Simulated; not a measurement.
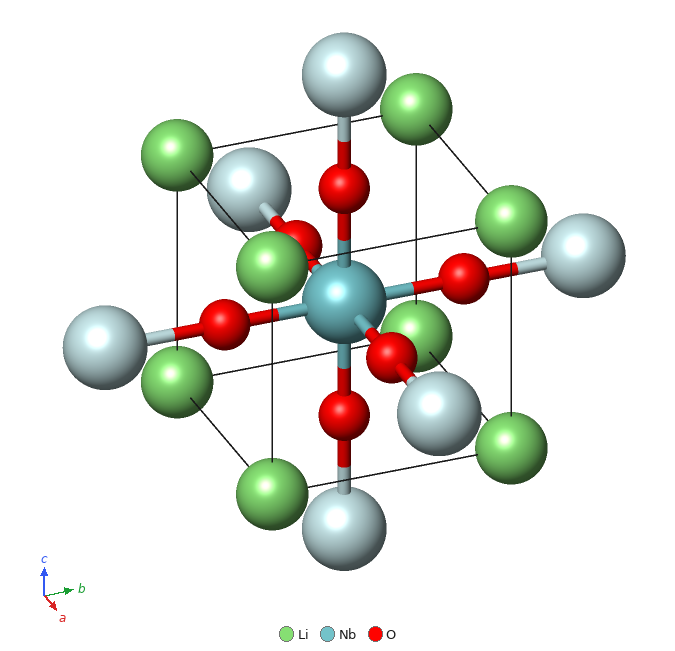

This ball-and-stick model is shown from a general direction. The frame is the simulation cell; atoms at its boundary are shown with their periodic copies. Periodic images bonded to atoms of the box are shown as well, in fainter colours.

Here is the input:
```yaml
crystal:
  lattice:
    - [3.8741708272, 0.0, 0.0]
    - [0.0, 3.9331683525, 0.0]
    - [0.0, 0.0, 3.9331683525]
  atoms:
    - { symbol: Li, position: [0.0, 0.0, 0.0] }
    - { symbol: Nb, position: [0.5, 0.5, 0.5] }
    - { symbol: O, position: [0.5, 0.5, 0.0] }
    - { symbol: O, position: [0.5, 0.0, 0.5] }
    - { symbol: O, position: [0.0, 0.5, 0.5] }
kpoints:
  mp_grid: { grid: [4, 4, 4] }
  band_path:
    path: [[0.0, 0.0, 0.0], [0.0, 0.5, 0.0], [0.5, 0.5, 0.0], [0.5, 0.5, 0.5]]
    npoints: 1
hamiltonian:
  xc: hse06
scf:
  occupations: { method: fixed }
  n_extra_bands: 5
output:
  forces: true
  stress: true
  eigenvalues: true
```

Computed with an electronic-structure code, DFT, HSE06, plane waves, PAW. Settings: plane waves up to 420 eV, 4×4×4 k-mesh, no spin polarisation.

Question: What does the calculation say: metal or gapped?

Answer: An insulator at this level, with a gap of 3.02 eV, indirect; the smallest direct gap is 3.93 eV.

Question: How far is the cell from zero pressure?

Answer: The computed pressure is 0.3 GPa (compressed: it would expand). The stress isn't hydrostatic: its largest component is 4.2 GPa in size.

The initial geometry was a structure type filled with these elements by a generator (whether the compound takes this form wasn't checked). The cell was then strained or its atoms displaced on purpose. It went into a calculation with the program.

The HSE06 single point behind this (5 atoms in its input) took 33 s (wall time) on 2 threads (processor not recorded). The program was a development build.
